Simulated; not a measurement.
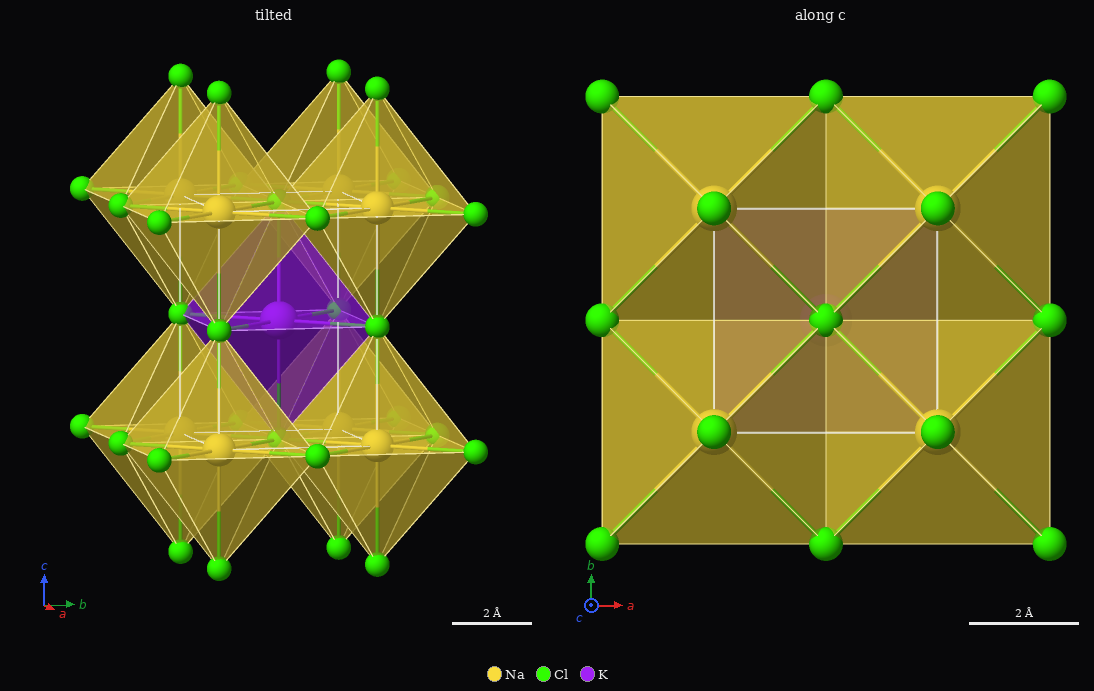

The figure gives a polyhedral picture of the atoms, viewed slightly off an axis and along the c axis. The frame is the conventional unit cell; atoms at its boundary are shown with their periodic copies. Some neighbours outside the box are added.

KNaCl2, space group P4/mmm (No. 123), a = 4.130 Å, b = 4.130 Å, c = 6.068 Å, α = 90.00°, β = 90.00°, γ = 90.00°. It goes back to a structure type filled with these elements by a generator (whether the compound takes this form wasn't checked). The cell was then strained or its atoms displaced on purpose. It went into a calculation with the program.

This one geometry was computed with an electronic-structure code (DFT, plane waves, PAW) at three levels of theory: r2SCAN, PBE and HSE06. It was relaxed with r2SCAN and then strained.

How does the band gap change with the level of theory?

PBE: a gap of 4.88 eV, direct; r2SCAN: a gap of 5.61 eV, direct; HSE06: a gap of 6.24 eV, direct.

Collect the results in a table.

| level | cutoff (eV) | k-mesh of the run's cell | gap (eV) | pressure (GPa) |
| --- | --- | --- | --- | --- |
| r2SCAN | 500 | 6×6×4 | 5.61 | 1.4 |
| PBE | 420 | 6×6×4 | 4.88 | 2.2 |
| HSE06 | 420 | 4×4×4 | 6.24 | 1.8 |

Gaps are taken on the k-mesh, the band path or extra points of each run.

Wall-clock times with 4 atoms in the input: PBE single point, 1.5 s; r2SCAN single point, 3.3 s; HSE06 single point, 32 s. They ran on 4 threads (processor not recorded). Each time covers all that its run computed. The program was a development build.
